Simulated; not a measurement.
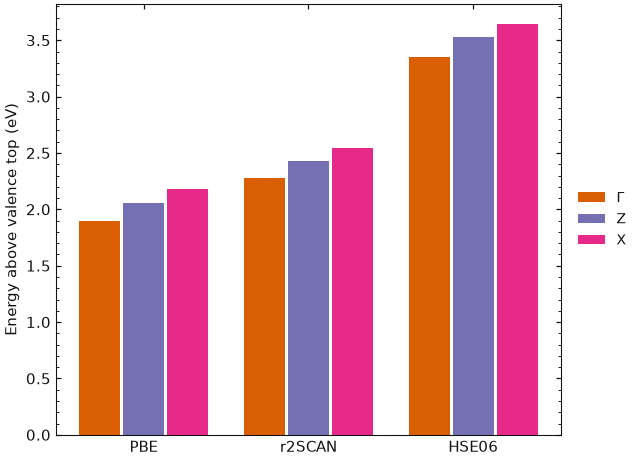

Lowest conduction level at each named k point, counted from the valence-band top at A, by several methods on one cell of SrTiO$_{3}$, space group P4mm, 5 atoms in the cell, relaxed with r2SCAN; a = 3.904 Å, c = 3.923 Å (tetragonal axes). All runs are without spin-orbit coupling and carry no moments. The cell is at 4 GPa in PBE.

```
method  program  Γ (eV)  Z (eV)  X (eV)
   PBE  unnamed    1.90    2.06    2.18
r2SCAN  unnamed    2.28    2.43    2.54
 HSE06  unnamed    3.35    3.53    3.64
```

**What does PBE0 give? It was run as: PBE0, built-in PAW set, 4×4×4 k mesh, 420 eV cutoff, fixed occupations.**

PBE0 keeps the long-range exact exchange that HSE06 screens off, so it lies above HSE06, here by 0.75 eV at Γ. PBE0 gives 4.10 eV at Γ, 4.28 eV at Z and 4.39 eV at X, which is +2.20 eV from PBE at Γ.

**Does PBE0 shift these levels rigidly from PBE?**

The shifts are +2.20 eV at Γ, +2.22 eV at Z and +2.21 eV at X, and at points that aren't plotted +2.44 eV (R), +2.42 eV (M) and +2.55 eV (A): over the named points that both runs hold, a spread of 0.35 eV on a mean of 2.34 eV, so one shift describes them only roughly.

**How do the methods rank at Γ?**

From low to high: PBE 1.90, r2SCAN 2.28, HSE06 3.35, PBE0 4.10 eV.

Settings. PBE: built-in PAW set, 6×6×6 k mesh, 420 eV cutoff, Fermi-Dirac smearing of 0.02 eV. r2SCAN: built-in PAW set, 6×6×6 k mesh, 500 eV cutoff, fixed occupations. HSE06: built-in PAW set, 4×4×4 k mesh, 420 eV cutoff, fixed occupations.

The cell was built by a generator and needn't be a form met in nature. r2SCAN, HSE06 and PBE0: the PAW data sets were made with another functional. LDA, GGA and most meta-GGA functionals understate gaps. HSE06 and PBE0: the k mesh is thin for exact exchange.

Wall time of the runs with 5 atoms in the input: PBE band structure, 5.2 s on 2 threads; r2SCAN single point, 7.5 s on 2 threads; PBE0 single point, 33 s on one NVIDIA H100 GPU, with 2 threads; HSE06 single point, 34 s on one NVIDIA H100 GPU, with 2 threads. They ran on 2 threads of AMD EPYC 7R13 (Zen 3), plus one NVIDIA H100 GPU for 2 of the runs. Each time covers all that its run computed. The hosts were shared with other jobs. The program was a development build.
